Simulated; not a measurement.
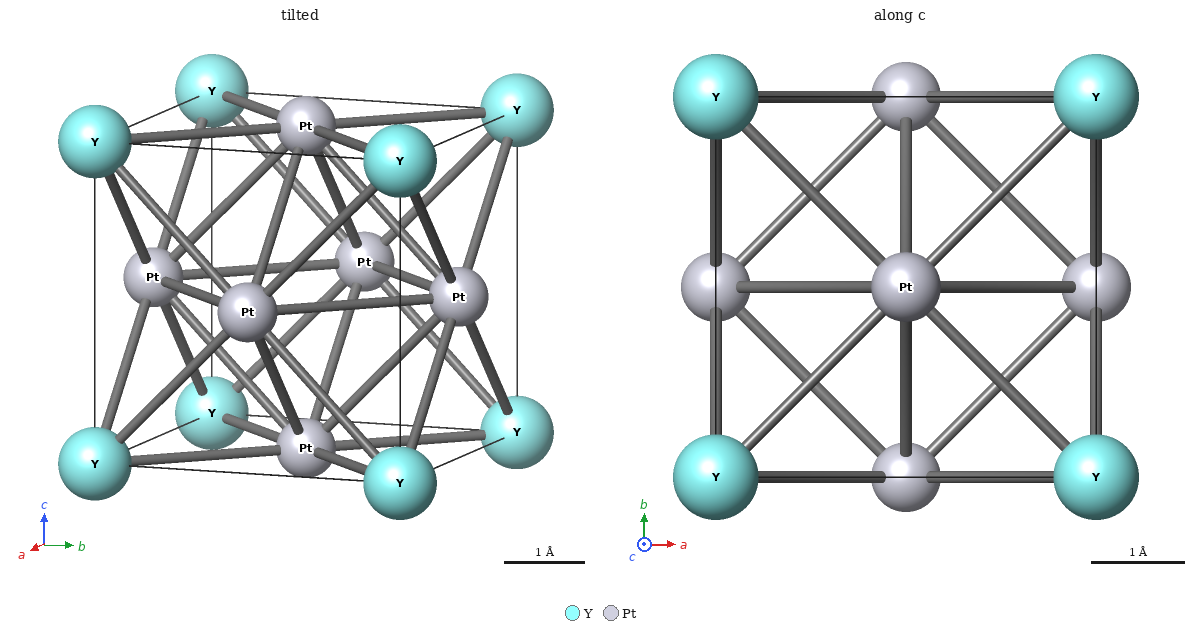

Drawn in the ball-and-stick manner and seen slightly off an axis and along the c axis. One conventional unit cell is outlined, and atoms on its boundary appear in each equivalent place.

YPt₃, Cu₃Au (L1₂) type, space group Pm-3m (No. 221), a = 4.124 Å, b = 4.124 Å, c = 4.124 Å, α = 90.00°, β = 90.00°, γ = 90.00°. The initial geometry was a structure type known for this compound. Earlier steps of the study may have refined or changed the cell and positions. An electronic-structure calculation with the program was run on it.

This one geometry was computed with an electronic-structure code (DFT, plane waves, PAW) at five levels of theory: r2SCAN, PBE, LDA, PBEsol and PBE with spin-orbit coupling.

Which level gives the highest pressure at this volume, and what does that say about its equilibrium volume?

Answer. Highest: PBE (0.0 GPa) and PBE with spin-orbit coupling (-0.3 GPa), which points to the largest equilibrium volume. Lowest, with the smallest volume: LDA (-11.8 GPa). Levels within 0.5 GPa of each other can't be told apart.

How does the band gap change with the level of theory?

Answer. All levels give a metal.

Collect the results in a table.

Answer.
| level | cutoff (eV) | k-mesh of the run's cell | gap (eV) | pressure (GPa) |
| --- | --- | --- | --- | --- |
| r2SCAN | 500 | 8×8×8 | metal | -3.4 |
| PBE | 420 | 8×8×8 | metal | 0.0 |
| LDA | 420 | 8×8×8 | metal | -11.8 |
| PBEsol | 420 | 8×8×8 | metal | -7.7 |
| PBE with spin-orbit coupling | 420 | 8×8×8 | metal | -0.3 |

Gaps are taken on the k-mesh, the band path or extra points of each run.

Wall time of the runs with 4 atoms in the input: LDA single point, 3 s; PBE single point, 3.1 s; PBEsol single point, 3.6 s; r2SCAN single point, 9.3 s; PBE single point with spin-orbit coupling, 35 s. They ran on 2 threads of Intel Xeon at 2.7 GHz. Launch command: `dft run input.yaml --threads 2 --pin off --max-ram 2662MiB --backend cpu --events-out ev --progress --plain --runs-dir out`. This isn't a like-for-like benchmark. The hosts were shared, so the times are rough. The program was a development build.
